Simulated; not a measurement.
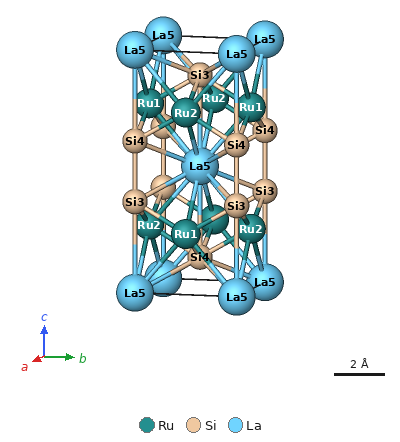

**Figure 1.** The input geometry of the first run (ball-and-stick view of the cell 2 times as large as that of the calculation, set on its symmetry axes, seen slightly off an axis; atoms are numbered from 1 in the order of the input).

# Two runs on LaRu2Si2

System: LaRu2Si2 (I4/mmm, 5 atoms in the cell).
Method of the first run: DFT with PBE, PAW plane waves, no spin polarisation.

The structure is a generated one, with these elements put on the sites of a known structure type; it need not be a known phase. Text and figures count atoms from 1; the logs count them from 0 in places.

**Input, the first run**
```yaml
crystal:
  lattice:
    - [0.0, 4.235154, 0.0]
    - [4.235154, 0.0, 0.0]
    - [2.117577, 2.117577, -4.921554]
  atoms:
    - { symbol: Ru, position: [0.75, 0.25, 0.5] }
    - { symbol: Ru, position: [0.25, 0.75, 0.5] }
    - { symbol: Si, position: [0.375, 0.375, 0.25] }
    - { symbol: Si, position: [0.625, 0.625, 0.75] }
    - { symbol: La, position: [0.0, 0.0, 0.0] }
  symmetry: { tolerance: 0.0003 }
kpoints:
  mp_grid: { grid: [5, 5, 5], shift: [0, 0, 0] }
magnetization:
  spin_polarized: false
scf:
  occupations: { method: fermi_dirac, width: 0.0138 }
hamiltonian:
  pseudopotentials: { kind: paw }
  xc: pbe
basis:
  ecutwfc: 420
output:
  forces: true
  stress: true
  eigenvalues: true
```

Command:
```bash
dft run input.yaml --threads 1 --pin off --max-ram 2560MiB --backend cpu --events-out ev --progress --plain --runs-dir out
```

Hardware: 1 thread of Intel Xeon @ 2.50GHz (Skylake/Cascade Lake), 64 GiB of memory available, shared host.

**Output, shortened to warnings, some set-up lines, iterations and results (the first run)**
```
Basis set: ecut = 420 eV, 1713 PW (Γ), exchange–correlation on 60×60×80 points (8 copies of the dense FFT grid, shifted against one another)
Symmetry: 16 space group operations
k-points: 18 of 125
Initial density: superposition of atomic densities (neutral atoms: chi_scale 0, normalization atom), corrected by the library's trained network
[...]
SCF iter   1: F=—  HF=-19283.258803 eV  |F-HF|=—  |Δ(HF+E_count)|=         —  Δρ=2.30e-3  dr2=3.32e-3  ethr=1.77e-3  ⟨swp⟩=6.0  Hψ=2169  notcnv=0
SCF iter   2: F=—  HF=-19283.259994 eV  |F-HF|=—  |Δ(HF+E_count)|=   1.19e-3  Δρ=1.25e-3  dr2=8.12e-4  ethr=6.51e-6  ⟨swp⟩=2.8  Hψ=1328  notcnv=0  defer=17
SCF iter   3: F=—  HF=-19283.259961 eV  |F-HF|=—  |Δ(HF+E_count)|=   3.38e-5  Δρ=3.20e-4  dr2=1.24e-4  ethr=1.59e-6  ⟨swp⟩=2.3  Hψ=919  notcnv=0  defer=17
SCF iter   4: F=—  HF=-19283.259950 eV  |F-HF|=—  |Δ(HF+E_count)|=   1.04e-5  Δρ=1.13e-4  dr2=1.56e-5  ethr=2.44e-7  ⟨swp⟩=2.6  Hψ=876  notcnv=0  defer=17
SCF iter   5: F=—  HF=-19283.259915 eV  |F-HF|=—  |Δ(HF+E_count)|=   3.51e-5  Δρ=1.88e-5  dr2=4.07e-7  ethr=3.06e-8  ⟨swp⟩=2.4  Hψ=778  notcnv=0  defer=17
SCF iter   6: F=-19283.259915 eV  HF=-19283.259915 eV  |F-HF|=3.01e-9  |Δ(HF+E_count)|=   2.85e-8  Δρ=4.29e-6  dr2=1.73e-8  ethr=1.96e-10  ⟨swp⟩=8.7  Hψ=2515  notcnv=0
SCF 1 converged in 6 iterations: F = -19283.259915 eV  dr2 = 1.73e-8
SCF converged after 6 iterations
Free energy (F): -19283.259915 eV
Harris-Foulkes:  -19283.259915 eV  (|F-HF|=3.01e-9)
Internal energy: -19283.257659 eV  (E = F + TS)
E sigma→0 (E₀):  -19283.258787 eV
Entropy (-TS):   -0.002256 eV (-0.451 meV/atom)
Fermi energy:    14.726391 eV
--- Per-component energies (eV) ---
  E_band       = -283.350019
  E_kinetic    = 1309.567649
  E_local      = -4428.850593  (includes V_loc(G=0)·N_el)
  E_nonlocal   = 834.513650
  E_hartree    = 1619.630871
  E_xc         = -634.144307
  E_vxc        = -723.923210  (∫ρ·V_xc dr)
  E_paw        = -13364.756765  (= ΣΔE_a)
  E_vpaw       = -513.918085  (= ΣTr[D̂ρ^β])
  E_aug_tail   = -0.000345  (compensation charges beyond the density's cutoff)
  E_ewald      = -4619.217818
  E_smearing   = -0.002256  (= −TS)
  E_closure    = -0.000000  (closes the sum)
  Σ components = -19283.259915   (vs F -19283.259915, Δ=0.00e0)
--- Forces (eV/Å), atoms counted from 1 ---
  atom   1  Ru     0.00000000     0.00000000     0.00000000
  atom   2  Ru     0.00000000     0.00000000    -0.00000000
  atom   3  Si     0.00000000     0.00000000    -1.50796525
  atom   4  Si     0.00000000     0.00000000     1.50796525
  atom   5  La    -0.00000000     0.00000000     0.00000000
  max |Σ_I F_I| component: 9.86e-31 eV/Å
--- Stress (GPa, compression-positive) ---
       -2.075469       0.000000       0.000000
        0.000000      -2.075469       0.000000
        0.000000       0.000000      -0.021278
  P = ⅓ Tr σ = -1.3907 GPa (-13.907 kbar)
```

The input of the second run differs as follows (lines with − go, lines with + come):
```diff
-  occupations: { method: fermi_dirac, width: 0.0138 }
+  occupations: { method: cold, width: 0.15 }
+  hubbard: { sites: [{ species: Ru, l: d, u_eff: 1.0 }], double_counting: amf }
```

What does this change do to the results?

The total energies belong to different models, so their difference says nothing on which is more stable or more accurate. The largest force goes from 1.508 to 1.561 eV/Å. The SCF takes 11 iterations against 6. On the same kind of shared host the second run took about 2.4 times as long. The two runs start from different initial densities, which also moves the count.

**Output, shortened to warnings, some set-up lines, iterations and results (the second run)**
```
Basis set: ecut = 420 eV, 1713 PW (Γ), exchange–correlation on 60×60×80 points (8 copies of the dense FFT grid, shifted against one another)
Symmetry: 16 space group operations
k-points: 18 of 125
Initial density: superposition of atomic densities (chi_scale 0.1, normalization cell, long waves kept (reshape's long-wave potential 0.00 eV rms))
[...]
SCF iter   1: F=—  HF=-19292.309500 eV  |F-HF|=—  |Δ(HF+E_count)|=         —  Δρ=2.57e-1  dr2=1.29e2  ethr=3.10e-3  ⟨swp⟩=5.1  Hψ=1987  notcnv=0
SCF iter   2: F=—  HF=-19287.362688 eV  |F-HF|=—  |Δ(HF+E_count)|=    4.95e0  S|Δr|=    0.00e0  Δρ=1.24e-1  dr2=2.19e1  ethr=3.10e-3  ⟨swp⟩=8.8  Hψ=2368  notcnv=0  defer=2
SCF iter   3: F=—  HF=-19284.276201 eV  |F-HF|=—  |Δ(HF+E_count)|=    3.09e0  S|Δr|=    0.00e0  Δρ=5.12e-2  dr2=3.26e0  ethr=3.10e-3  ⟨swp⟩=4.4  Hψ=1333  notcnv=0  defer=11
SCF iter   4: F=—  HF=-19283.548670 eV  |F-HF|=—  |Δ(HF+E_count)|=   7.28e-1  S|Δr|=    0.00e0  Δρ=2.83e-2  dr2=1.20e0  ethr=3.10e-3  ⟨swp⟩=4.1  Hψ=1229  notcnv=0  defer=13
SCF iter   5: F=—  HF=-19283.301406 eV  |F-HF|=—  |Δ(HF+E_count)|=   2.47e-1  S|Δr|=    0.00e0  Δρ=6.42e-3  dr2=5.27e-2  ethr=2.36e-3  ⟨swp⟩=4.7  Hψ=1294  notcnv=0  defer=13
SCF iter   6: F=—  HF=-19283.282519 eV  |F-HF|=—  |Δ(HF+E_count)|=   1.89e-2  S|Δr|=    0.00e0  Δρ=1.68e-3  dr2=6.53e-3  ethr=1.03e-4  ⟨swp⟩=3.0  Hψ=1112  notcnv=0  defer=11
SCF iter   7: F=—  HF=-19283.281812 eV  |F-HF|=—  |Δ(HF+E_count)|=   7.07e-4  S|Δr|=    0.00e0  Δρ=1.12e-3  dr2=2.43e-3  ethr=1.28e-5  ⟨swp⟩=1.5  Hψ=614  notcnv=0  defer=9
SCF iter   8: F=—  HF=-19283.281267 eV  |F-HF|=—  |Δ(HF+E_count)|=   5.45e-4  S|Δr|=    0.00e0  Δρ=4.26e-4  dr2=3.24e-4  ethr=4.76e-6  ⟨swp⟩=2.3  Hψ=869  notcnv=0  defer=9
SCF iter   9: F=—  HF=-19283.281185 eV  |F-HF|=—  |Δ(HF+E_count)|=   8.17e-5  S|Δr|=    0.00e0  Δρ=1.76e-4  dr2=5.07e-5  ethr=6.36e-7  ⟨swp⟩=2.0  Hψ=968  notcnv=0  defer=9
SCF iter  10: F=—  HF=-19283.281173 eV  |F-HF|=—  |Δ(HF+E_count)|=   1.25e-5  S|Δr|=    0.00e0  Δρ=2.04e-5  dr2=7.37e-7  ethr=9.95e-8  ⟨swp⟩=2.0  Hψ=895  notcnv=0  defer=10
SCF iter  11: F=-19283.281173 eV  HF=-19283.281173 eV  |F-HF|=2.80e-9  |Δ(HF+E_count)|=   8.47e-8  S|Δr|=    0.00e0  Δρ=1.82e-6  dr2=3.96e-9  ethr=1.96e-10  ⟨swp⟩=11.8  …
SCF 1 converged in 11 iterations: F = -19283.281173 eV  dr2 = 3.96e-9
SCF converged after 11 iterations
Stability not checked: this state was not tested for a lower state beside it, because cold or Methfessel-Paxton smearing, or corrected tetrahedra, fill the levels in a way that the test cannot read (fill_not_monotonic; see scf.lower_state_search)
Free energy (F): -19283.281173 eV
Harris-Foulkes:  -19283.281173 eV  (|F-HF|=2.80e-9)
Internal energy: -19283.278014 eV  (E = F + TS)
E sigma→0 (E₀):  -19283.280120 eV
Entropy (-TS):   -0.003159 eV (-0.632 meV/atom)
Fermi energy:    14.745993 eV
--- Per-component energies (eV) ---
  E_band       = -283.250372
  E_kinetic    = 1309.616087
  E_local      = -4429.026328  (includes V_loc(G=0)·N_el)
  E_nonlocal   = 834.521870
  E_hartree    = 1619.780619
  E_xc         = -634.155072
  E_vxc        = -723.936704  (∫ρ·V_xc dr)
  E_hubbard    = -0.026304  (on-site DFT+U / exact-exchange correction)
  E_vhub       = -0.052608  (the Hubbard potential's part of the band-sum identity)
  E_paw        = -13364.770724  (= ΣΔE_a)
  E_vpaw       = -513.937838  (= ΣTr[D̂ρ^β])
  E_aug_tail   = -0.000345  (compensation charges beyond the density's cutoff)
  E_ewald      = -4619.217818
  E_smearing   = -0.003159  (= −TS)
  E_closure    = 0.000000  (closes the sum)
  Σ components = -19283.281173   (vs F -19283.281173, Δ=0.00e0)
DFT+U double counting: amf (around mean field; hamiltonian.hubbard.double_counting)
--- Forces (eV/Å), atoms counted from 1 ---
  atom   1  Ru     0.00000000     0.00000000    -0.00000000
  atom   2  Ru     0.00000000     0.00000000    -0.00000000
  atom   3  Si     0.00000000     0.00000000    -1.56053949
  atom   4  Si     0.00000000     0.00000000     1.56053949
  atom   5  La    -0.00000000    -0.00000000     0.00000000
  max |Σ_I F_I| component: 2.22e-16 eV/Å
--- Stress (GPa, compression-positive) ---
       -1.810500       0.000000       0.000000
        0.000000      -1.810500       0.000000
        0.000000       0.000000      -0.346206
  P = ⅓ Tr σ = -1.3224 GPa (-13.224 kbar)
Occupation matrices written to [file]
```

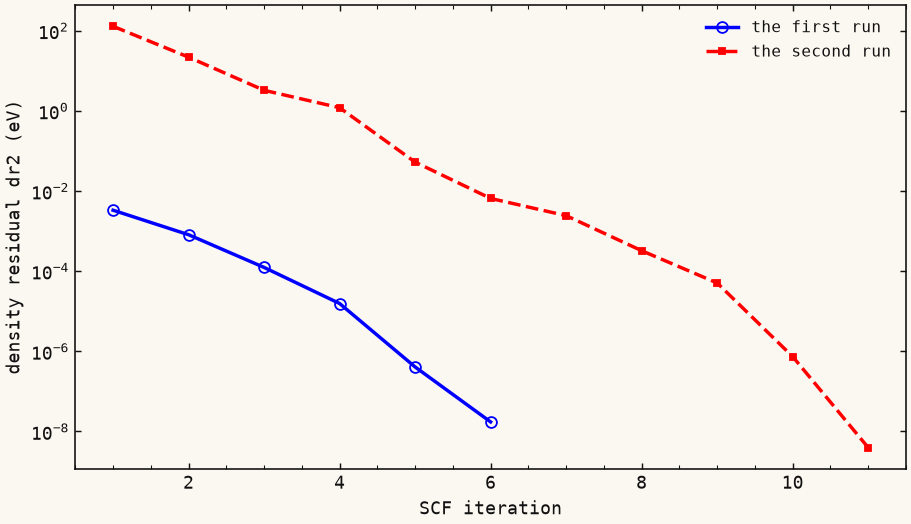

**Figure 2.** Convergence of the two runs: density residual dr2 against the SCF iteration. The first run takes 6 iterations in all, and the second run takes 11.

**The two runs side by side**

| quantity | the first run | the second run |
| --- | --- | --- |
| outcome | converged | converged |
| free energy per atom (eV) | −3856.6520 | −3856.6562 |
| energy per atom, smearing taken to zero (eV) | −3856.6518 | −3856.6560 |
| pressure (GPa) | −1.39 | −1.32 |
| largest force (eV/Å) | 1.508 | 1.561 |
| SCF iterations | 6 | 11 |
| irreducible k-points | 18 | 18 |
| plane waves at Γ | 1713 | 1713 |
| wall time (shared host) | 3.9 s | 9.3 s |
